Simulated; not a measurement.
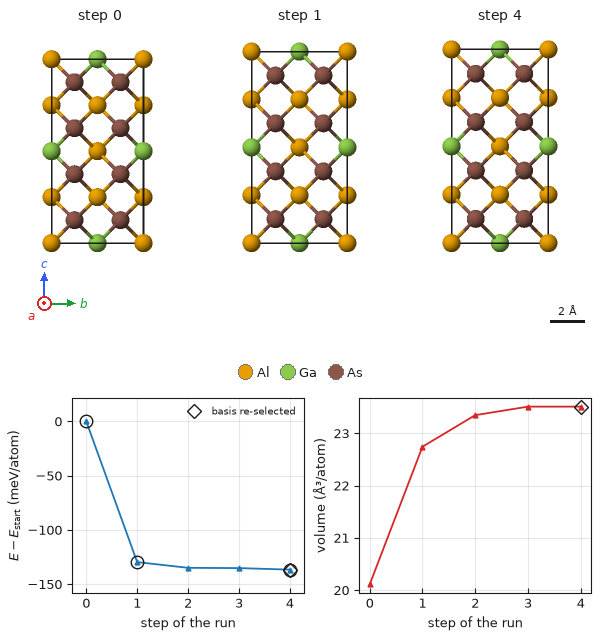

Frames of a relaxation of crystalline Al3GaAs4 (a generated structure, set up in I-42m) (coarse preliminary run), marked on the history of the run. A ball-and-stick model of the conventional cell (2 times the calculation's cell), seen along the a axis. Lengths and directions refer to the drawn axes.

All numbers below come from an electronic-structure code, DFT PBE, scalar-relativistic, plane waves, PAW. Set-up: plane-wave cutoff 420 eV; k-point mesh 4 × 4 × 4; occupations gaussian; smearing width 0.1 eV; no spin polarisation; cell and atoms relaxed; force threshold 0.04 eV/Å; at most 70 steps.

### What happens along the run?

The largest moves relative to the cell, 0.008 Å, are those of As atoms. Ga and Al stay in place. Cell: a = b 5.439 → 5.730 Å (+5.4 %), c 10.878 → 11.457 Å (+5.3 %). Volume +16.9 %. Near-neighbour distances that change, for instance: As–Ga 2.355 → 2.489 Å, Al–As 2.355 → 2.479 Å. The space group stays I-42m (No. 121). The energy falls by 137 meV per atom in 3 accepted moves (4 points after the start). Largest force component: 0.061 eV/Å at the start, 0.001 eV/Å at the end. Pressure: 14.62 GPa at the start and 0.10 GPa at the end. The SCF was repeated once at an unchanged geometry on a basis and grid sized afresh for the cell, which shifted the energy by 1.4 meV per atom at most. Energy changes below include the shifts from bases selected anew. From step 0 to 1: volume +13.1 %, energy −130 meV per atom. From step 1 to 4: volume +3.4 %, energy −6.9 meV per atom.

| step | E − E(0), meV/atom | largest force component, eV/Å | pressure, GPa | volume, Å³/atom | note |
| --- | --- | --- | --- | --- | --- |
| 0 | 0.00 | 0.0615 | 14.62 | 20.111 |  |
| 1 | -129.56 | 0.0153 | 2.41 | 22.744 |  |
| 2 | -134.86 | 0.0060 | 0.50 | 23.348 |  |
| 3 | -135.10 | 0.0010 | 0.03 | 23.511 |  |
| 4 | -136.50 | 0.0010 | 0.10 | 23.511 | same geometry, new basis |

Cost: the PBE cell relaxation behind this (8 atoms in its input) needed 59 s of wall time on one thread of Arm Neoverse V1, with a peak memory of 0.46 GiB. Command: `dft run input.yaml --threads 1 --pin off --max-ram 2560MiB --backend cpu --events-out ev --progress --plain --runs-dir out`. The host was shared with other jobs. The program was a development build.
